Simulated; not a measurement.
System: Ti, space group Fm-3m (No. 225) (one of a set of cubic test structures, which need not be the stable phase).

One of the inputs:
```
crystal:
  lattice:
    - [0.0, 2.042762687372, 2.042762687372]
    - [2.042762687372, 0.0, 2.042762687372]
    - [2.042762687372, 2.042762687372, 0.0]
  atoms:
    - { symbol: Ti, position: [0, 0, 0] }
kpoints:
  mp_grid: { grid: [14, 14, 14] }
hamiltonian:
  xc: r2scan
  pseudopotentials:
    kind: all_electron
    relativity: scalar
    datasets: crystal
    dataset_attempts: all
    nuclear_model: point
scf:
  occupations: { method: fermi_dirac, width: 0.1 }
  convergence: { dr2_threshold: "1e-9 eV" }
  max_iter: 300
output:
  forces: true
  stress: true
```

Launched with:
```bash
dft run input.yaml --threads 1
```

Method: equation of state of a cubic crystal from periodic Kohn-Sham density functional theory without spin, third-order Birch-Murnaghan fit to the free energies; pressure corrected for the finite basis (development build). Level: r2SCAN.

structure type fcc; atoms in cell 1; space group number 225; lattice centring face-centred primitive; k mesh 14×14×14; occupation method Fermi–Dirac; occupation width 0.1 eV; wave cutoff 220 eV; datasets all-electron datasets; density tolerance 1e−09 eV; bands 11; density cutoff ratio 7; nucleus point; search for lower states default.

Describe the result: the energy above the lowest point and pressure against volume. The volume takes the values 16.00, 16.53, 17.05, 17.57, 18.09 Å³/atom.

A third-order Birch–Murnaghan fit gives V0 = 17.40 Å³/atom, B0 = 112 GPa and B′ = 3.2. The energy above the lowest point is 42.9 meV/atom at volume 16.00 Å³/atom and 8.6 meV/atom at 18.09 Å³/atom; the lowest computed point is at volume 17.57 Å³/atom (0.0 meV/atom). The pressure falls from 10.6 GPa at volume 16.00 Å³/atom to −4.1 GPa at 18.09 Å³/atom, and changes sign near 17.40 Å³/atom.

| volume (Å³/atom) | energy above the lowest point (meV/atom) | pressure (GPa) |
| --- | --- | --- |
| 16.00 | 42.9 | 10.6 |
| 16.53 | 15.6 | 6.2 |
| 17.05 | 1.9 | 2.3 |
| 17.57 | 0.0 | −1.1 |
| 18.09 | 8.6 | −4.1 |

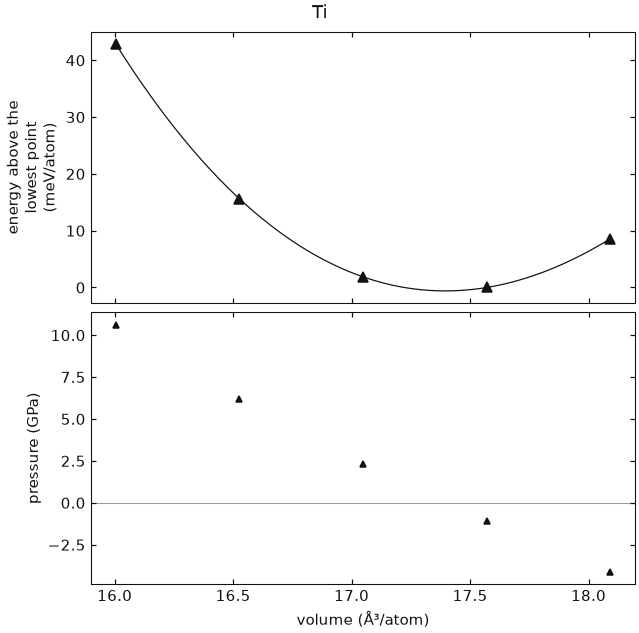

Keep in mind: cubic model structure, not the ambient form; modest k-mesh, values are not fully converged in k.
